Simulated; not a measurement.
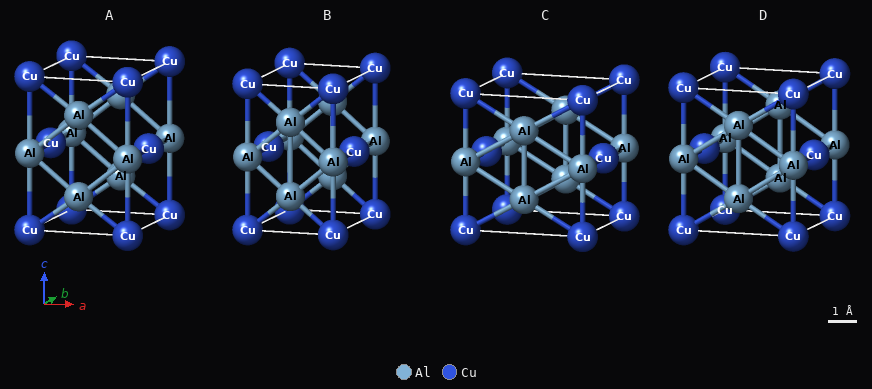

4 geometries from one relaxation of a crystal of Al3Cu2 (a generated structure, set up in Pmmm) (coarse preliminary run), in shuffled order. Style: ball-and-stick. Shown: the cell of the calculation, slightly off an axis.

The calculation used DFT PBE, scalar-relativistic, plane waves, PAW. Set-up: plane-wave cutoff 420 eV; k-point mesh 6 × 4 × 4; occupations gaussian; smearing width 0.1 eV; no spin polarisation; cell and atoms relaxed; force threshold 0.04 eV/Å; at most 70 steps.

Q: Order the frames from highest to lowest energy.

A: B, A, D, C. They are steps 0, 3, 6, 15, at +1019 meV per atom, +226 meV per atom, +93.3 meV per atom relative to the last. Over 13 accepted moves (15 points after the start) the energy falls by 1019 meV per atom. Largest force component: 1.3 eV/Å at the start, 0.019 eV/Å at the end. Pressure: 36.04 GPa at the start and 0.00 GPa at the end. The SCF was repeated twice at an unchanged geometry on a basis and grid sized afresh for the cell, which shifted the energy by 56.2 meV per atom at most. The largest moves relative to the cell, 0.009 Å, are those of Al atoms. Cu stays in place. Cell: a 3.303 → 4.518 Å (+36.8 %), b 4.727 → 4.685 Å (−0.9 %), c 5.417 → 5.059 Å (−6.6 %). Volume +26.6 %. Among the contacts that change: Al–Cu 2.123 → 2.584 Å, Al–Al 2.149 → 2.594 Å, Al–Al 2.749 → 2.550 Å, Al–Cu 2.708 → 2.529 Å. Bond angles that change, for instance: Al–Al–Al 100.5° → 121.1°, Al–Al–Cu 78.7° → 58.5°, Al–Cu–Al 77.8° → 58.1°. The space group stays Pmmm (No. 47).

The PBE cell relaxation behind this (5 atoms in its input) took 82 s on one thread of Intel Xeon Platinum 8488C (Sapphire Rapids), with a peak memory of 0.47 GiB. Command: `dft run input.yaml --threads 1 --pin off --max-ram 2560MiB --backend cpu --events-out ev --progress --plain --runs-dir out`. The host was shared with other jobs. The program was a development build.
